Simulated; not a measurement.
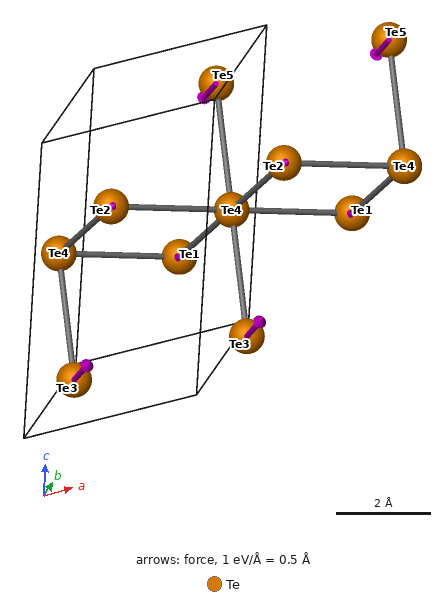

Starting geometry of a crystal of Te (a generated structure, set up in P-1) (coarse preliminary run) with the computed forces as purple arrows. The picture is a ball-and-stick view of the cell of the calculation, repeated 2 × 1 × 1 with one cell outlined, seen slightly off an axis.

The calculation used DFT PBE, scalar-relativistic, plane waves, PAW. Settings: plane-wave cutoff 420 eV; k-point mesh 4 × 4 × 4; occupations gaussian; smearing width 0.1 eV; no spin polarisation; cell and atoms relaxed; force threshold 0.04 eV/Å; at most 70 steps.

Question: Is this structure relaxed? If not, where do the atoms go?

Answer: It isn't relaxed: the largest force vector, on Te atoms, is 2.21 eV/Å. The atoms end up moving mostly along the starting forces (cosine between the two patterns 0.94). The energy falls by 5.250 eV per cell of the calculation in 6 accepted moves (9 points after the start). The largest force component goes from 1.4 to 0.0055 eV/Å. Pressure: 44.74 GPa at the start and 0.15 GPa at the end. The line search rejected the trial step at point 5 of the run, counted from 0. The SCF was repeated twice at an unchanged geometry on a basis and grid sized afresh for the cell, which shifted the energy by 46.9 meV per cell of the calculation at most. The largest moves relative to the cell, 0.12 Å, are those of Te3 and Te5. Te3 goes roughly along [2 −2 1]. The volume changes by +45.0 %, with a 3.985 → 4.555 Å (+14.3 %), b 4.889 → 5.440 Å (+11.3 %), c 6.331 → 7.265 Å (+14.7 %), β 71.8° → 70.7°, γ 89.4° → 88.6°. Some distances before and after: Te3–Te5 2.583 → 3.163 Å, Te1–Te2 2.832 → 3.217 Å, Te3–Te5 (another image) 2.825 → 3.209 Å, Te1–Te5 2.838 → 3.219 Å. Among the angles between lasting bonds that change: Te1–Te3–Te5 173.9° → 179.9°, Te2–Te3–Te4 175.1° → 179.9°, Te2–Te3–Te5 92.9° → 88.2°. The space group stays P-1 (No. 2). The run took 2.4 min on 1 thread of Arm Neoverse V1, on a shared host, peak memory 0.5 GiB.

Limits of the set-up: the k-point mesh is coarse for a cell with partly filled bands.
